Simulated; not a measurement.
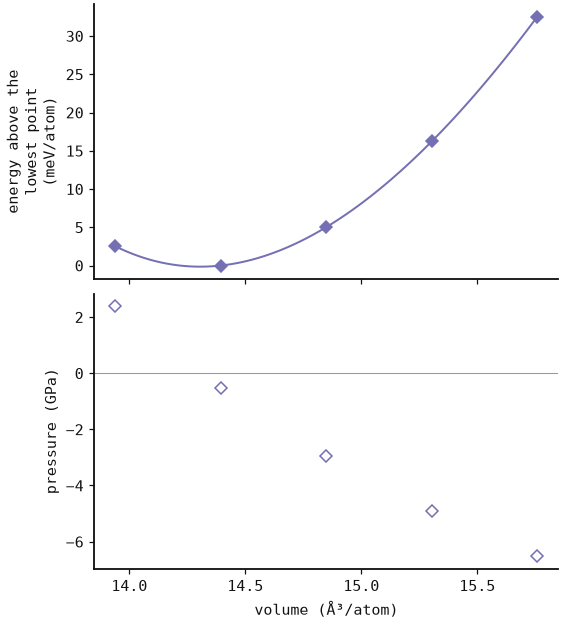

Plotted: energy above the lowest point and pressure against volume for Zn, space group Fm-3m (No. 225) (one of a set of cubic test structures, which need not be the stable phase).

Computed with a development build: equation of state of a cubic crystal from periodic Kohn-Sham density functional theory without spin, third-order Birch-Murnaghan fit to the free energies; pressure corrected for the finite basis. Level: r2SCAN.

- structure type: fcc
- atoms in cell: 1
- space group number: 225
- lattice centring: face-centred primitive
- k mesh: 15×15×15
- occupation method: Fermi–Dirac
- occupation width: 0.1 eV
- wave cutoff: 700 eV
- datasets: hard PAW
- density tolerance: 1e−09 eV
- bands: 14
- density cutoff ratio: 4
- search for lower states: default
- xc grid level: 2

**What equilibrium volume and bulk modulus follow from the curve?**

A third-order Birch–Murnaghan fit gives V0 = 14.31 Å³/atom, B0 = 86.5 GPa and B′ = 5.2.

**What does the pressure do across the range?**

It falls from 2.388 GPa at volume 13.94 Å³/atom to −6.518 GPa at 15.76 Å³/atom, and changes sign near 14.31 Å³/atom.

Keep in mind: cubic model structure, not the ambient form; pseudopotentials made with PBE, not this functional.
